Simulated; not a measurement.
Cell and atoms:

```
CELL_PARAMETERS angstrom
4.88724 0.00000 0.00000
0.00000 4.88724 0.00000
0.00000 0.00000 4.88724
ATOMIC_POSITIONS crystal
Ba 0.00000 0.00000 0.00000
Ba 0.50000 0.50000 0.50000
```

**Say what kind of structure these coordinates give.**

The element is barium. Symmetry: Im-3m (No. 229), body-centred cubic lattice. Type of structure: body-centred cubic (W type). The cell holds two atoms. The neighbours of Ba are eight Ba in a cubic arrangement at 4.23 Å. The bonds build a three-dimensional framework.

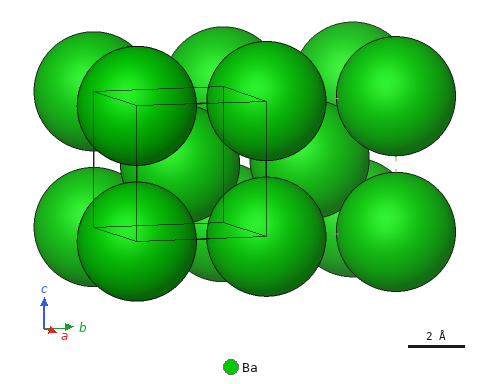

This space-filling model is shown slightly off an axis. One conventional unit cell is drawn solid; the view covers 1×2×1 cells. Colours: barium green.

The starting point was a measured structure from the Crystallography Open Database. Earlier steps of the study may have refined or changed the cell and positions. It was the input of a calculation with the program.

The PBE equation of state behind this took 6.2 s of wall time on one thread (processor not recorded). The program was a development build.
